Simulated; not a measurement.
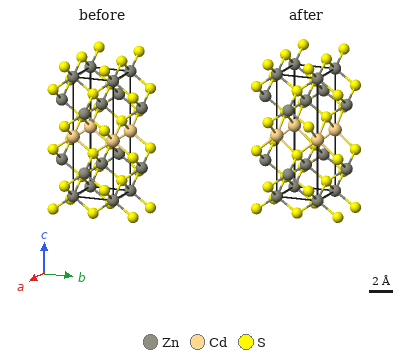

The structure of solid Zn₃CdS₄ (a generated structure, set up in P-4m2) (coarse preliminary run) before (left) and after (right) a relaxation, at one scale.

A ball-and-stick model of the cell of the calculation, seen slightly off an axis.

All numbers below come from DFT PBE, scalar-relativistic, plane waves, PAW. Settings: plane-wave cutoff 420 eV; k-point mesh 4 × 4 × 2; occupations gaussian; smearing width 0.1 eV; no spin polarisation; cell and atoms relaxed; force threshold 0.04 eV/Å; at most 70 steps.

Q: Describe what moved and what it gained.

A: Over 3 accepted moves (4 points after the start) the energy falls by 0.560 eV per cell of the calculation. Largest force component: 2 eV/Å at the start, 0.0075 eV/Å at the end. Pressure: 5.54 GPa at the start and 0.00 GPa at the end. The SCF was repeated once at an unchanged geometry on a basis and grid sized afresh for the cell, which shifted the energy by 3.7 meV per cell of the calculation at most. The largest moves relative to the cell, 0.22 Å, are those of S atoms. By element the largest moves are S 0.22 Å, Zn 0.14 Å. Cd stays in place. Cell: a = b 3.858 → 3.928 Å (+1.8 %), c 10.912 → 11.164 Å (+2.3 %). Volume +6.1 %. Near-neighbour distances that change, for instance: Cd–S 2.362 → 2.540 Å, S–Zn 2.362 → 2.371 Å. Bond angles that change, for instance: Cd–S–Cd 109.5° → 101.3°, S–Cd–S 109.5° → 101.3°, S–Cd–S 109.5° → 113.7°. The space group stays P-4m2 (No. 115).

Time and hardware: the PBE cell relaxation behind this (8 atoms in its input) needed 68 s of wall time on one thread of Intel Xeon at 2.7 GHz, with a peak memory of 0.44 GiB. The command was `dft run input.yaml --threads 1 --pin off --max-ram 2560MiB --backend cpu --events-out ev --progress --plain --runs-dir out`. The host was shared, so the time is rough. The program was a development build.
